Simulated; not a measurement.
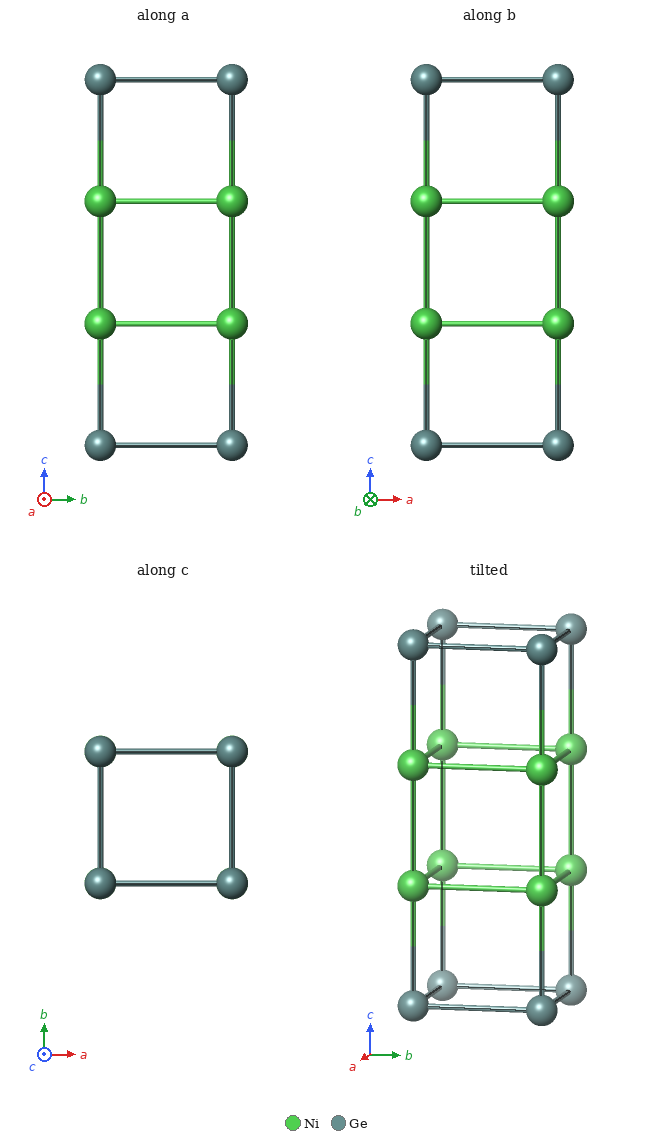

Shown here is a ball-and-stick view of the crystal, taken along the a axis, along the b axis, along the c axis and slightly off an axis. The frame is the conventional unit cell; atoms at its boundary are shown with their periodic copies.

Lattice parameters: a = 2.512 Å, b = 2.512 Å, c = 6.971 Å, α = 90.00°, β = 90.00°, γ = 90.00°. Put a along x and b in the xy plane.

Give the structure in the form of a POSCAR file.

Answer.
```
Ni Ge
1.0
     2.512    0.000    0.000
     0.000    2.512    0.000
     0.000    0.000    6.971
Ni Ge
2 1
Direct
  0.0000 0.0000 0.3326
  0.0000 0.0000 0.6674
  0.0000 0.0000 0.0000
```

Origin of the cell: a random cell made by a generator, so it need not be a real form of the compound. The geometry was optimised with the program, DFT PBE, scalar-relativistic, plane waves, PAW.

The PBE cell relaxation behind this (3 atoms in its input) needed 60 s on one thread of Intel Xeon 6975P-C (Granite Rapids), with a peak memory of 0.63 GiB. The host was shared, and the program was a development build.
